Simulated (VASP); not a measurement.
System: GeBr4, space group P-42_1c (No. 114), 10 atoms in the cell.

```cif
data_structure
_symmetry_space_group_name_H-M 'P 1'
_symmetry_Int_Tables_number 1
_cell_length_a 8.9103
_cell_length_b 8.9103
_cell_length_c 6.5220
_cell_angle_alpha 90.000
_cell_angle_beta 90.000
_cell_angle_gamma 90.000
_cell_volume 517.81
loop_
_atom_site_label
_atom_site_type_symbol
_atom_site_fract_x
_atom_site_fract_y
_atom_site_fract_z
_atom_site_occupancy
Ge1 Ge 0.00000 0.00000 0.00000 1
Ge2 Ge 0.50000 0.50000 0.50000 1
Br1 Br 0.91367 0.19285 0.79556 1
Br2 Br 0.08633 0.80715 0.79556 1
Br3 Br 0.80715 0.91367 0.20444 1
Br4 Br 0.19285 0.08633 0.20444 1
Br5 Br 0.69285 0.41367 0.29556 1
Br6 Br 0.41367 0.30715 0.70444 1
Br7 Br 0.30715 0.58633 0.29556 1
Br8 Br 0.58633 0.69285 0.70444 1
```

VASP 6.6.1; PBE, VASP PAW PBE potentials, release 64 (Ge_d, Br), no spin polarisation, no spin-orbit coupling, 4×4×4 k mesh, 520 eV cutoff.

What does the calculation give for the electronic structure? The path is Γ–X–M–Γ–Z–R–A–Z|X–R|M–A.

A wide-gap semiconductor or insulator. The gap along this path is 3.05 eV and direct: both edges lie at Γ. At R the top valence band lies only 0.04 eV lower. The top valence level at Γ is a single band, not degenerate (spin aside). The next level lies only 0.06 eV lower. The top valence band spans 0.1 eV and the lowest conduction band 0.1 eV. The direct gaps are 3.22 eV at R, 3.22 eV at Z and 3.24 eV at X.

Spin-orbit coupling is left out, which matters for Br and Ge. LDA, GGA and most meta-GGA functionals understate gaps. The cell was built by a generator and needn't be a form met in nature.

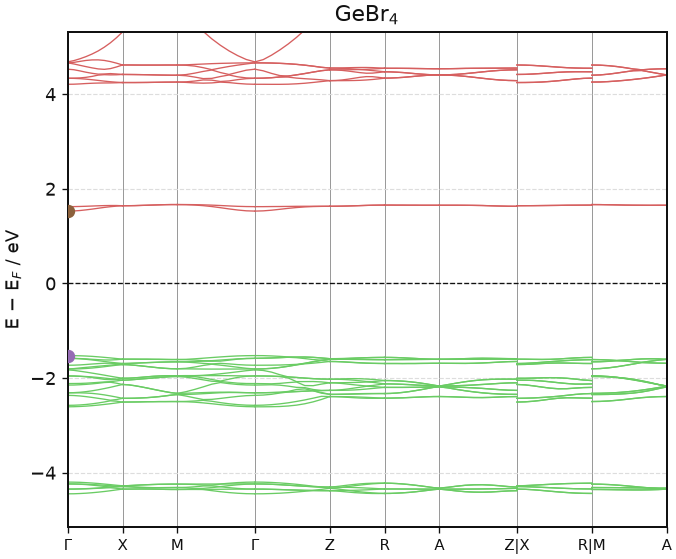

Band structure. Energies are counted from the Fermi level, put mid-gap where there is a gap.

Run time: the PBE band structure behind this (10 atoms in its input) took 8.5 min of wall time on 4 MPI ranks of Intel Xeon 6975P-C (Granite Rapids). Command: `mpirun -np 4 vasp_std > vasp.out`. The host was shared with other jobs.
